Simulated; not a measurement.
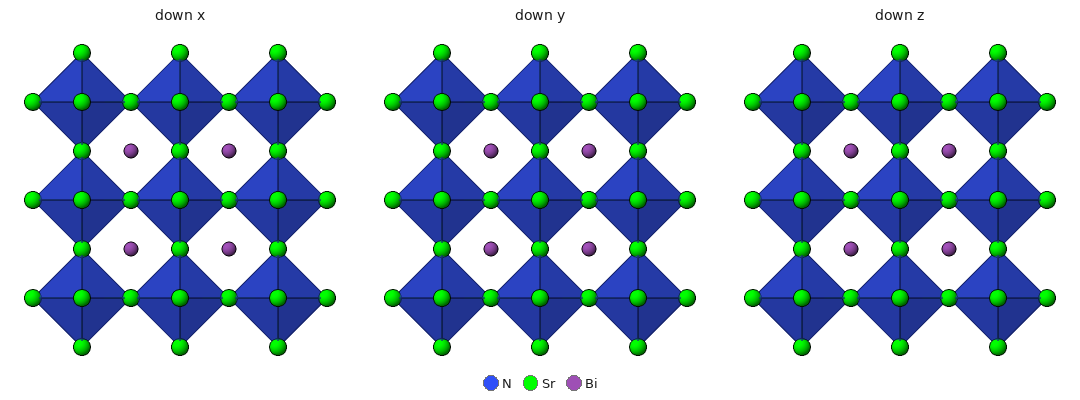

Blocks of 3 × 3 × 3 octahedra, seen down the three pseudocubic axes x, y and z (centre-to-centre directions).

System Sr3BiN; source of the atomic positions: the end point of a relaxation with DFT, PBEsol, plane waves, PAW; the starting structure was generated, so it need not be a known form of this composition.

> Which atoms centre the octahedra, which link them, and which fill the cavities?

N at the centres, Sr at the shared corners, Bi in the cavities: an anti-perovskite framework of corner-sharing octahedra.

> How are the octahedra tilted about each axis, and what is the Glazer symbol?

The octahedra are not tilted (under 0.5° about every axis): a⁰a⁰a⁰.

> What are the N–Sr–N angles?

Along x: 180.0°; along y: 180.0°; along z: 180.0°.

> Which space group does the whole structure have?

Pm-3m (No. 221).

Cost: the PBEsol relaxation behind this (5 atoms in its input) took 4.3 s of wall time on 2 threads of AMD EPYC 7R13 (Zen 3), with a peak memory of 0.56 GiB. The host was shared with other jobs. The program was a development build.
